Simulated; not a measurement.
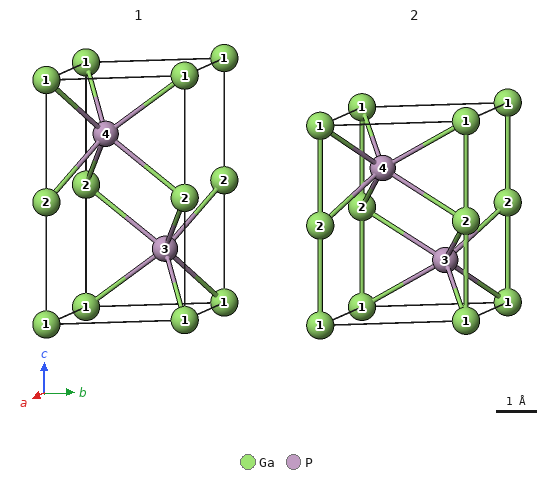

Two geometries of crystalline GaP (a generated structure, set up in P6_3/mmc) (coarse preliminary run), drawn at one scale. One is the start of a relaxation, the other its converged end. Style: ball-and-stick. Shown: the cell of the calculation, slightly off an axis.

Computed with DFT PBE, scalar-relativistic, plane waves, PAW. Settings: plane-wave cutoff 420 eV; k-point mesh 6 × 6 × 4; occupations gaussian; smearing width 0.1 eV; no spin polarisation; cell and atoms relaxed; force threshold 0.04 eV/Å; at most 70 steps.

Q: Which one is relaxed?

A: Structure 1 is the relaxed one. The energy falls by 239 meV per atom in 7 accepted moves (10 points after the start). All forces vanish by symmetry, so only the cell relaxes. The pressure goes from 14.25 to 0.19 GPa. The line search rejected the trial step at point 6 of the run, counted from 0. At 2 points the geometry stayed and the basis and grid were re-selected for the new cell (energy shift of 9.7 meV per atom at most each time). No atom moves by more than 0.005 Å relative to the cell. The drawn cell changes as follows: a = b 3.781 → 3.589 Å (−5.1 %), c 5.071 → 6.209 Å (+22.4 %); the volume changes by +10.3 %. Near-neighbour distances that change, for instance: Ga1–Ga2 2.535 → 3.104 Å, Ga1–P3 2.524 → 2.589 Å. Among the angles between lasting bonds that change: Ga1–P3–Ga2 60.3° → 73.7°, Ga1–P3–Ga1 97.0° → 87.8°, P3–Ga1–P3 97.0° → 87.8°. The space group stays P6_3/mmc (No. 194).

Time and hardware: the PBE cell relaxation behind this (4 atoms in its input) took 26 s of wall time on one thread of Arm Neoverse V1, with a peak memory of 0.34 GiB. The command was `dft run input.yaml --threads 1 --pin off --max-ram 2048MiB --backend cpu --events-out ev --progress --plain --runs-dir out`. The host was shared with other jobs. The program was a development build.
